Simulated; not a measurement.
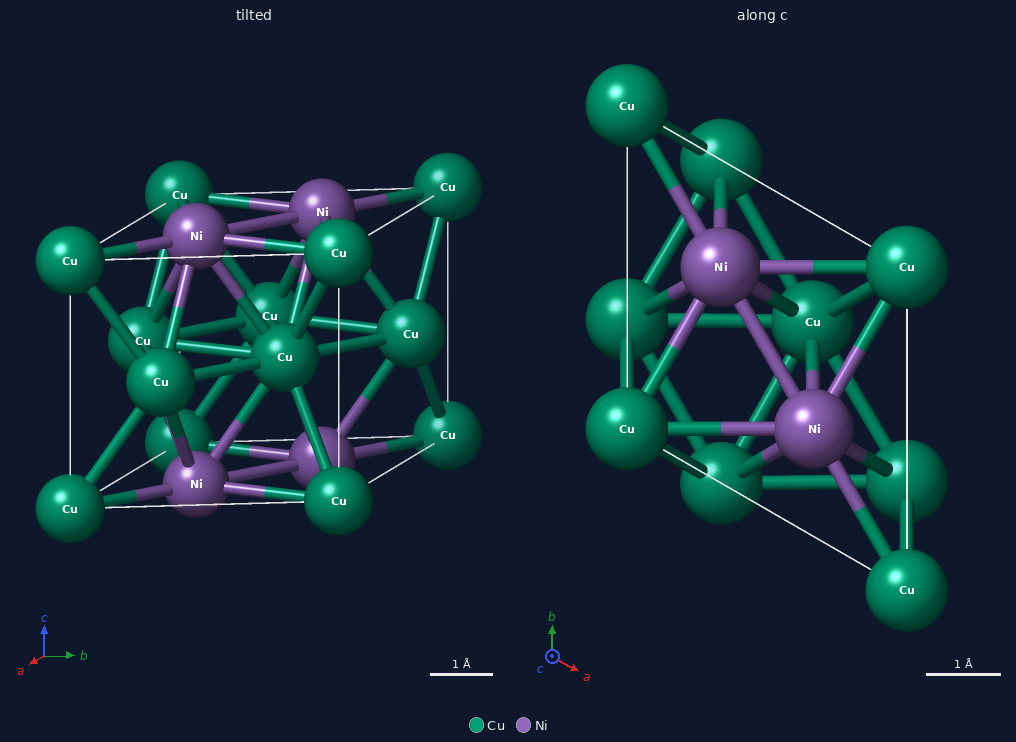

Ball-and-stick representation of a periodic structure, projected slightly off an axis and along the c axis. Thin lines show the conventional unit cell, with boundary atoms drawn in all their periodic places. Cell: a = 4.38 Å, b = 4.38 Å, c = 4.17 Å, α = 90.00°, β = 90.00°, γ = 120.00°.

It goes back to a structure type filled with these elements by a generator (whether the compound takes this form wasn't checked). Earlier steps of the study may have refined or changed the cell and positions. It was the input of a calculation with the program.

Q: In words:

A: The structure is one of Cu2Ni. Its lattice is primitive hexagonal, its space group P-62m (No. 189). Atoms per cell: 6 (4 Cu, 2 Ni). Each Ni atom is coordinated by nine Cu and three Ni in an anticuboctahedral arrangement (about 2.5 Å to Cu, 2.5 Å to Ni). Cu takes two kinds of site: 1a with six Cu and six Ni in an anticuboctahedral arrangement (about 2.6 Å to Cu, 2.5 Å to Ni); 3g with eight Cu and four Ni in an anticuboctahedral arrangement (about 2.5 Å to Cu, 2.5 Å to Ni). The bonds build a three-dimensional framework.

Run with an electronic-structure code, DFT PBE, scalar-relativistic, plane waves, PAW and these settings: a kinetic-energy cutoff of 420 eV, a 12×12×10 mesh of k-points, Gaussian smearing of 0.1 eV, no spin polarisation (a spin-restricted run, not always the ground state).

Q: What does the calculation say: metal or gapped?

A: No gap: in this calculation bands cross the Fermi level.

Q: What does a Bader analysis give?

A: Cu +0.03 e; Ni -0.05 e.

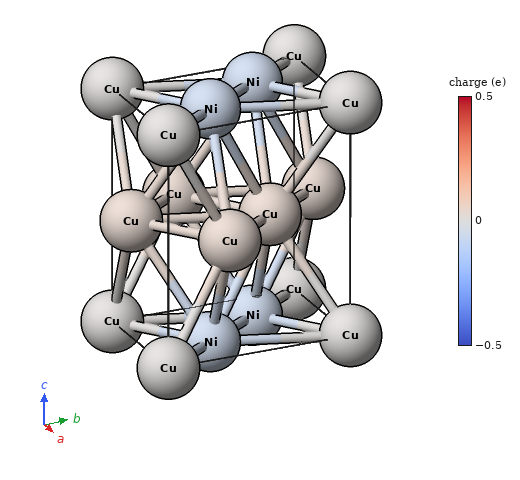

The atoms coloured by those charges. The run's cell of 6 atoms is drawn.

Q: Does this geometry sit at a stationary point of the energy?

A: Yes. All forces vanish to within 0.01 eV/Å. The pressure is 0.0 GPa, close to zero.

Time and hardware: the PBE single point behind this (6 atoms in its input) took 76 s of wall time on 4 threads of Intel Xeon at 2.7 GHz, with a peak memory of 0.99 GiB. Launch command: `dft run input.yaml --threads 4 --pin off --max-ram 8192MiB --backend cpu --events-out ev --progress --plain --runs-dir out`. The host was shared, and the program was a development build.
